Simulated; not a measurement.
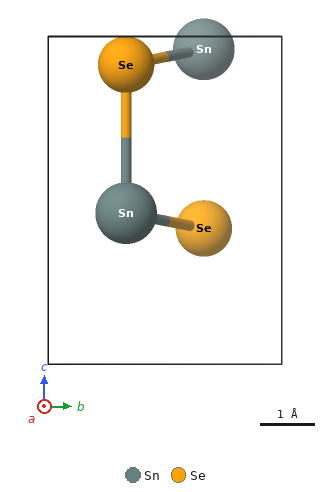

The structure (ball-and-stick view of the cell of the calculation, along the a axis). An atom can appear more than once, as a periodic image.

Run report: SnSe, Wannier-function calculation

System: SnSe (P6₃mc, 4 atoms in the cell).
Method: maximally localised Wannier functions of PBE bands, plane waves, PAW, no spin polarisation.

The structure was built on a prototype by a generator. The geometry comes from this level: r2SCAN. It belongs to a series of runs on one base structure; here: all s p, disentangled.

## Log
```
scf.n_extra_bands = 16 over 30 filled bands (N_el = 60.0): the run solves 46 bands
Engine: dft, aarch64-unknown-linux-gnu
Pseudopotentials: kind: paw
Pseudopotential: Sn, paw, valence charge 14, recommended cutoff 420 eV (normal), Sn.paw
Pseudopotential: Se, paw, valence charge 16, recommended cutoff 420 eV (normal), Se.paw
Functional definition: PBE
  parameter kappa = 0.804
  parameter beta = 0.06672455060314922
  exchange = pbe_x(kappa = kappa, mu = beta*pi^2/3)
  correlation = pbe_c(beta = beta)
Crystal: 4 atoms, lattice volume = 137.692 Å³
Basis set: ecut = 420 eV, 2715 PW (Γ)
Bands: 46, of which v1, the nominal top of the filled ones, is band 30 counted from 1 (29 counted from 0)
Symmetry: 12 space group operations
Space group: P63mc (ITA 186), of the structure as read, at distance tolerance 5.2e-5 Å
k-points: 21 of 144 (time reversal used)
Non-local potential: Sn, projectors of the file, l = 0: 2, l = 1: 2, l = 2: 2, l = 3: 2
Non-local potential: Se, projectors of the file, l = 0: 2, l = 1: 2, l = 2: 3, l = 3: 1
PAW form: soft (Blöchl's): semilocal exchange-correlation on the pseudo side does not see the compensation charge
PAW one-centre angular grid: Sn, 590 points (default); XC on 64 Gauss nodes
PAW one-centre angular grid: Se, 590 points (default); XC on 64 Gauss nodes
Initial density: superposition of atomic densities (neutral atoms: chi_scale 0, normalization atom), corrected by the library's trained network
Initial wavefunctions: pseudopotential atomic-orbital guess
Functional: x = pbe(κ = 0.804, μ = 0.2195149727645171), c = pbe(β = 0.06672455060314922)
SCF iter   1: F=—  HF=-22987.908578 eV  |F-HF|=—  |Δ(HF+E_count)|=         —  Δρ=1.49e-3  dr2=5.47e-3  ethr=1.77e-3  ⟨swp⟩=5.0  Hψ=3244  notcnv=0  defer=271
preconditioner: auto → Resta (q_TF=auto, 2.376 Å⁻¹)  ε∞=2.0  [insulator: Δε(μ)=0.889 eV  Ē_g=19.996 eV  n_scr=22 (ndim 8)  ℏωp=20.0 eV  f_vac=0.167  ε∞_Penn≈2.0]
SCF iter   2: F=—  HF=-22987.907287 eV  |F-HF|=—  |Δ(HF+E_count)|=   1.29e-3  Δρ=7.36e-4  dr2=9.94e-4  ethr=9.12e-6  ⟨swp⟩=2.0  Hψ=1597  notcnv=0  defer=292
SCF iter   3: F=—  HF=-22987.907805 eV  |F-HF|=—  |Δ(HF+E_count)|=   5.17e-4  Δρ=2.72e-4  dr2=2.05e-4  ethr=1.66e-6  ⟨swp⟩=3.0  Hψ=1451  notcnv=0  defer=292
SCF iter   4: F=—  HF=-22987.907966 eV  |F-HF|=—  |Δ(HF+E_count)|=   1.61e-4  Δρ=7.44e-5  dr2=1.79e-5  ethr=3.41e-7  ⟨swp⟩=2.0  Hψ=990  notcnv=0  defer=278
SCF iter   5: F=—  HF=-22987.907995 eV  |F-HF|=—  |Δ(HF+E_count)|=   2.85e-5  Δρ=2.32e-5  dr2=9.90e-7  ethr=2.99e-8  ⟨swp⟩=2.0  Hψ=987  notcnv=0  defer=203
SCF iter   6: F=—  HF=-22987.907999 eV  |F-HF|=—  |Δ(HF+E_count)|=   4.32e-6  Δρ=9.16e-6  dr2=1.80e-7  ethr=1.65e-9  ⟨swp⟩=2.0  Hψ=1409  notcnv=0  defer=215
SCF iter   7: F=-22987.907999 eV  HF=-22987.907999 eV  |F-HF|=5.12e-8  |Δ(HF+E_count)|=   2.60e-7  Δρ=2.91e-6  dr2=9.97e-9  ethr=1.67e-10  ⟨swp⟩=13.4  Hψ=5878  notcnv=0
SCF 1 converged in 7 iterations: F = -22987.907999 eV  dr2 = 9.97e-9
  greatest PAW one-centre occupation: 1.000 electrons in one spin orbital (limit 2), on the Se atom at site 2 (counted from 0), in its partial waves of l = 2
```

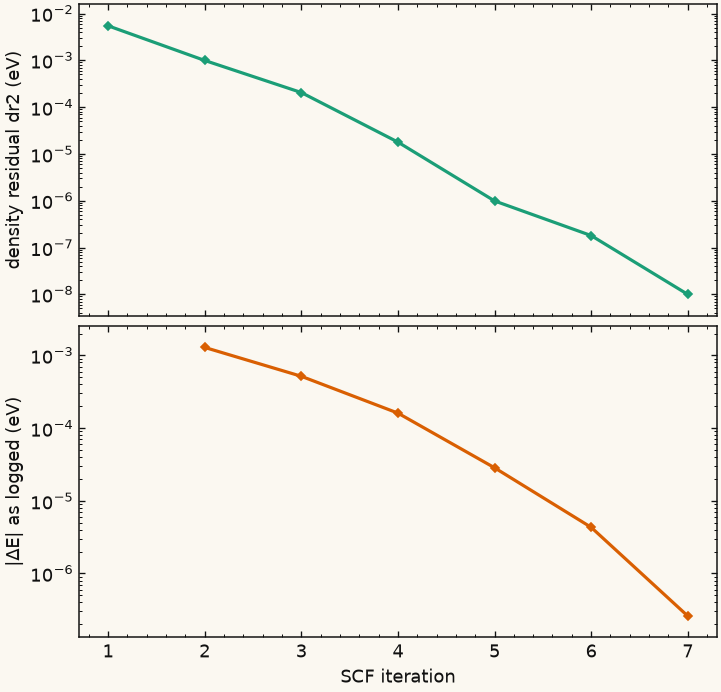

Convergence of the self-consistent field: density residual dr2 and size of the energy change against the SCF iteration. The residual falls at every step.

```
NSCF: frozen V_eff on 93 k-points
NSCF: frozen V_eff on 24 k-points
the Wannier pass solved 24 of the 144 points of its mesh, and has the states at the others by symmetry: states obtained by the crystal's operations at points that were solved too leave a residual of 2.35e-13 eV (read by the count's bands and the next), within 6.67e-6 eV
NSCF: frozen V_eff on 24 k-points
the Wannier pass solved 24 of the 144 points of its mesh, and has the states at the others by symmetry: states obtained by the crystal's operations at points that were solved too leave a residual of 3.80e-13 eV (read by the count's bands and the next), within 6.67e-6 eV
NSCF: frozen V_eff on 24 k-points
the Wannier pass solved 24 of the 144 points of its mesh, and has the states at the others by symmetry: states obtained by the crystal's operations at points that were solved too leave a residual of 5.09e-13 eV (read by the count's bands and the next), within 6.67e-6 eV
SCF converged after 7 iterations
Free energy (F): -22987.907999 eV
Harris-Foulkes:  -22987.907999 eV  (|F-HF|=5.12e-8)
Internal energy: -22987.907999 eV  (E = F + TS)
E sigma→0 (E₀):  -22987.907999 eV
Fermi energy:    6.468855 eV
--- Per-component energies (eV) ---
  E_band       = -1110.890059
  E_kinetic    = 605.786599
  E_local      = -8008.129758  (includes V_loc(G=0)·N_el)
  E_nonlocal   = -1257.353975
  E_hartree    = 4098.636925
  E_xc         = -974.478943
  E_vxc        = -388.493516  (∫ρ·V_xc dr)
  E_paw        = -12087.319004  (= ΣΔE_a)
  E_vpaw       = -259.973010  (= ΣTr[D̂ρ^β])
  E_aug_tail   = -0.001181  (compensation charges beyond the density's cutoff)
  E_ewald      = -5365.048662
  E_smearing   = -0.000000  (= −TS)
  E_closure    = 0.000000  (closes the sum)
  Σ components = -22987.907999   (vs F -22987.907999, Δ=0.00e0)
--- Band table (eV; the first three rows and the last of 21) ---
  k-point 0: bands = ["-41.2061", "-41.2061", "-41.2047", "-41.2047", "-41.2047", "-41.2047", "-41.2040", "-41.2040", "-41.2039", "-41.2039", "-15.2472", "-15.2435", "-15.2435", "-15.2434", "-15.2434", "-15.2281", "-15.2281", "-15.2255", "-15.2149", "-15.2149", "-7.1239", "-6.1295", "-0.0737", "1.2650", "2.0493", "2.8913", "2.8913", "4.1460", "4.1460", "4.1647", "7.5407", "7.5407", "9.1043", "9.1043", "10.6197", "11.1150", "11.9778", "12.0267", "12.0267", "14.1701", "14.1701", "14.2531", "14.9411", "15.6747", "18.6014", "18.6014"]
  k-point 1: bands = ["-41.2061", "-41.2061", "-41.2047", "-41.2047", "-41.2047", "-41.2047", "-41.2039", "-41.2039", "-41.2039", "-41.2039", "-15.2443", "-15.2443", "-15.2440", "-15.2440", "-15.2433", "-15.2279", "-15.2253", "-15.2253", "-15.2163", "-15.2163", "-7.0003", "-6.3005", "-0.1837", "0.7117", "2.9762", "3.0527", "3.0527", "3.9405", "3.9405", "5.0010", "7.6151", "7.6151", "8.6925", "8.6925", "8.8813", "10.5870", "11.3891", "12.7842", "12.7842", "13.4523", "15.0158", "15.0158", "16.7199", "17.2034", "17.2034", "17.2714"]
  k-point 2: bands = ["-41.2061", "-41.2061", "-41.2047", "-41.2047", "-41.2047", "-41.2047", "-41.2039", "-41.2039", "-41.2039", "-41.2039", "-15.2448", "-15.2448", "-15.2448", "-15.2448", "-15.2348", "-15.2348", "-15.2202", "-15.2202", "-15.2202", "-15.2202", "-6.6739", "-6.6739", "0.0289", "0.0289", "3.4730", "3.4730", "3.4730", "3.4730", "4.8240", "4.8240", "8.0119", "8.0119", "8.0119", "8.0119", "8.5032", "8.5032", "12.1689", "12.1689", "14.6730", "14.6730", "14.6730", "14.6730", "16.9666", "16.9666", "16.9666", "16.9666"]
  k-point 20: bands = ["-41.2061", "-41.2061", "-41.2047", "-41.2047", "-41.2047", "-41.2047", "-41.2039", "-41.2039", "-41.2039", "-41.2039", "-15.2467", "-15.2467", "-15.2410", "-15.2410", "-15.2323", "-15.2323", "-15.2217", "-15.2217", "-15.2203", "-15.2203", "-6.4050", "-6.4050", "-1.2341", "-1.2341", "2.4413", "2.4413", "4.3731", "4.3731", "6.4689", "6.4689", "7.3455", "7.3455", "8.4738", "8.4738", "10.1222", "10.1222", "12.1446", "12.1446", "13.9502", "13.9502", "15.6848", "15.6848", "17.1500", "17.1500", "17.2576", "17.2576"]
Wannier search: line search 1 of at most 3000: gauge-dependent spread (as the search counts it) 11.0520680 Å², largest recent change 2.5e0 Å² and fall left 9.8e-3 Å² against conv_tol 1.0e-8 Å², 0 stops escaped
```

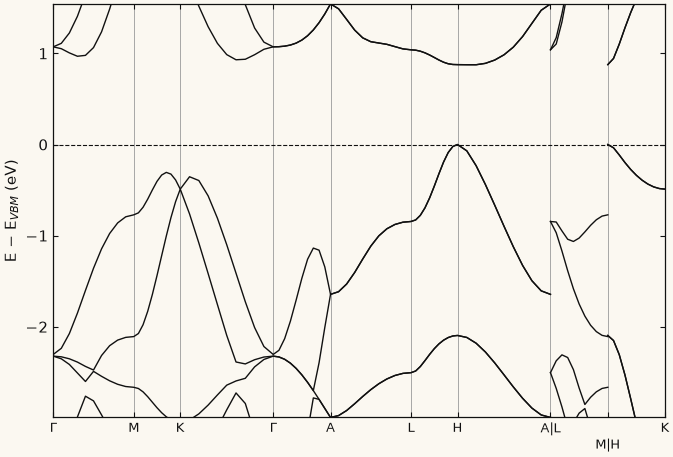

Band structure along Γ–M–K–Γ–A–L–H–A|L–M|H–K, with energies from the valence-band top. There is a gap of 0.88 eV on this path, direct, at H.

This output came from the following input.

## The input
```yaml
crystal:
  lattice:
    - [5.0747781426, 0.0, 0.0]
    - [-2.5373890713, 4.3948867901, 0.0]
    - [0.0, 0.0, 6.1736757435]
  atoms:
    - { symbol: Sn, position: [0.3333333333, 0.6666666667, -0.0391356268] }
    - { symbol: Sn, position: [0.6666666667, 0.3333333333, 0.4608643732] }
    - { symbol: Se, position: [0.3333333333, 0.6666666667, 0.4141356268] }
    - { symbol: Se, position: [0.6666666667, 0.3333333333, 0.9141356268] }
kpoints:
  mp_grid: { grid: [6, 6, 4] }
  band_path:
    path:
      - [[0.0, 0.0, 0.0], [0.5, 2.128464547666e-17, -5.418459351314e-36], [0.3333333333333, 0.3333333333333, -5.795388694318e-36], [0.0, 0.0, 0.0], [9.646734908541e-53, -1.209254268316e-53, 0.5], [0.5, 2.128464547666e-17, 0.5], [0.3333333333333, 0.3333333333333, 0.5], [9.646734908541e-53, -1.209254268316e-53, 0.5]]
      - [[0.5, 2.128464547666e-17, 0.5], [0.5, 2.128464547666e-17, -5.418459351314e-36]]
      - [[0.3333333333333, 0.3333333333333, 0.5], [0.3333333333333, 0.3333333333333, -5.795388694318e-36]]
    npoints: 10
hamiltonian:
  xc: pbe
scf:
  occupations: { method: fixed }
  n_extra_bands: 16
output:
  forces: false
  stress: false
  eigenvalues: true
  wannier:
    kmesh: [6, 6, 4]
    projections:
      - { species: Se, l: s, shell: 4 }
      - { species: Se, l: p, shell: 4 }
      - { species: Sn, l: s, shell: 5 }
      - { species: Sn, l: p, shell: 5 }
    minimise: true
    write_hr: true
    conv_tol: 1.0e-08
    max_iter: 3000
    disentanglement: { window: [-19.53, 23.35], frozen_window: [-1.53, 8.85] }
```

## File wannier.win
```
! dft wannier90 interface
! projections by site (counted from 0) and shell: 2 4S, 3 4S, 2 4P, 3 4P, 0 5S, 1 5S, 0 5P, 1 5P
! states of the run's bands (counted from 1): 1-10, 21-61
num_bands = 51
num_wann  = 16
num_iter  = 2000
conv_tol = 1e-8
conv_window = 5
dis_win_min = -19.53
dis_win_max = 23.35
dis_froz_min = -1.53
dis_froz_max = 8.85
dis_num_iter = 10000
guiding_centres = true
shell_list = 2 1
write_hr = true

begin unit_cell_cart
Ang
        5.074778142622165                      0.0                      0.0
      -2.5373890713110825        4.394886790080804                      0.0
                      0.0                      0.0             6.1736757435
end unit_cell_cart

begin atoms_frac
Sn        0.3333333333333333       0.6666666666666666            -0.0391356268
Sn        0.6666666666666666       0.3333333333333333             0.4608643732
Se        0.3333333333333333       0.6666666666666666             0.4141356268
Se        0.6666666666666666       0.3333333333333333             0.9141356268
end atoms_frac

mp_grid = 6 6 4
```

Command:
```bash
dft run input.yaml --threads 4 --pin off --max-ram 3686MiB --backend cpu --events-out ev --progress --plain --runs-dir out
```

## Results in brief

- outcome: converged
- space group (tolerance 0.01 Å): P6₃mc (186)
- electrons treated: 60
- free energy: −22987.9080 eV
- total spread of the Wannier functions: 29.654 Å²
- Fermi energy: 6.469 eV
- gap on the k-point mesh: 0.88 eV
- hardware: 4 threads of Arm Neoverse V1, 24 GiB of memory available, shared host
- wall time: 43 s (CPU time 2.7 min)
- peak memory: 0.96 GiB
